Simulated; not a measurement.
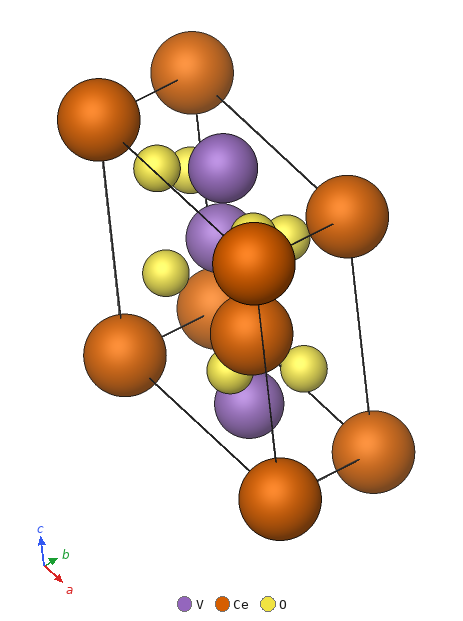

Drawn in the spheres-only manner and seen slightly off an axis. The simulation cell is drawn as a box.

The numbers come from an electronic-structure code, DFT, PAW plane waves, r2SCAN, using a kinetic-energy cutoff of 500 eV, k-grid 4×4×4, Fermi-Dirac smearing of 0.05 eV, no spin polarisation (a spin-restricted run, not always the ground state).

Q: What Bader charges do the atoms carry?

A: Ce +2.33 e; V +2.21 e; O -1.13 e.

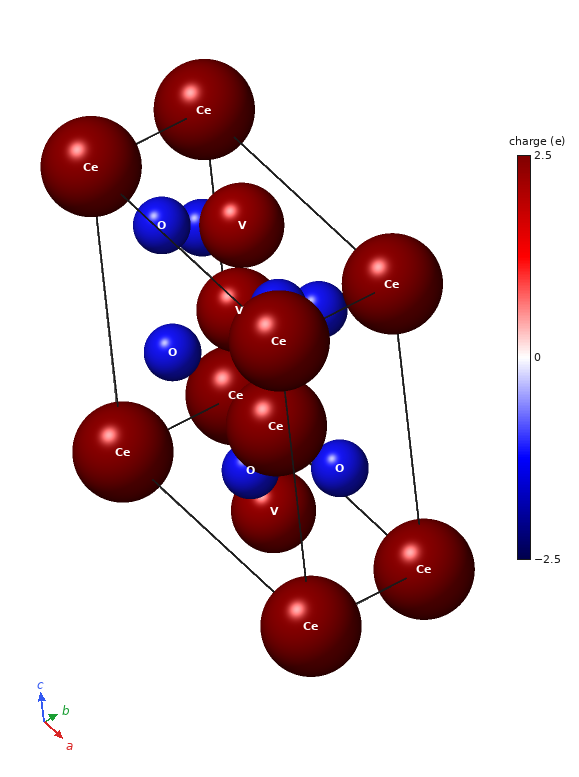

The atoms coloured by those charges.

Its origin is a generated cell, made by putting these elements into a known structure type (the compound may or may not exist in this form). Relaxation method: DFT, PAW plane waves, r2SCAN.

Time and hardware: the run behind this (12 atoms in its input) took 2.5 min on 2 threads of Arm Neoverse V1, with a peak memory of 0.99 GiB. The host was shared, so the time is rough. The program was a development build.
